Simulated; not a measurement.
System MgO (space group P3m1, No. 156); source of the atomic positions: the end point of a relaxation with DFT r2SCAN, scalar-relativistic, plane waves, PAW; the starting structure was generated, so it need not be a known form of this composition.

```
Mg O
1.0
     3.24268    0.00000    0.00000
    -1.62134    2.80824    0.00000
     0.00000    0.00000   13.03441
Mg O
5 5
Direct
  0.00000 0.00000 0.00068
  0.33333 0.66667 0.19873
  0.00000 0.00000 0.39737
  0.66667 0.33333 0.59868
  0.33333 0.66667 0.79996
  0.00000 0.00000 0.15168
  0.33333 0.66667 0.34977
  0.00000 0.00000 0.54976
  0.66667 0.33333 0.75106
  0.33333 0.66667 0.95231
```

Describe the stacking along c, with columns A (0, 0), B (1/3, 2/3), C (2/3, 1/3) of the hexagonal mesh.

Mg(A) – O(A) – Mg(B) – O(B) – Mg(A) – O(A) – Mg(C) – O(C) – Mg(B) – O(B) (ten layers in 13.03 Å).

O layers alone: ABACB, a mixed type, (ccchh) in Jagodzinski's notation.

Mg: five tetrahedral sites (per hexagonal cell).

Polytype symbol 5H, the symbol of a tetrahedral polytype (number of double layers in the repeat and lattice).

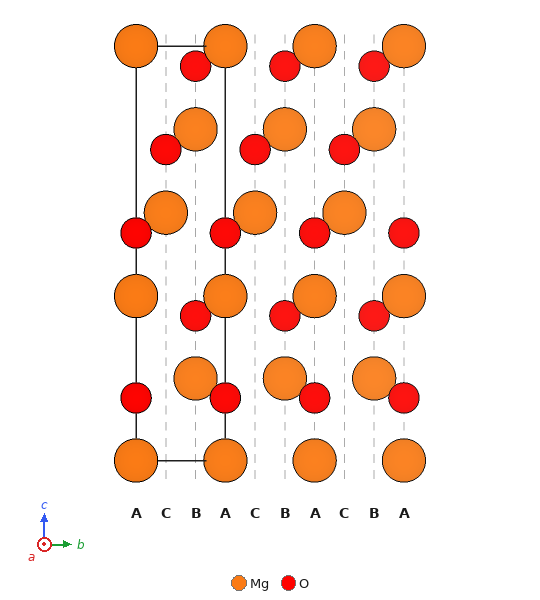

Projection along an edge of the hexagonal mesh, stacking direction c upwards. The dashed lines mark the three columns A (0, 0), B (1/3, 2/3) and C (2/3, 1/3). The sequence starts with the first layer at or above the cell's origin.

Timing: a run of the r2SCAN cell relaxation behind this (10 atoms in its input) needed 3.2 min on one thread of Arm Neoverse V1, with a peak memory of 0.58 GiB. Command: `dft run input.yaml --threads 1 --pin off --max-ram 2560MiB --backend cpu --events-out ev --progress --plain --runs-dir out`. The host was shared, and the program was a development build.
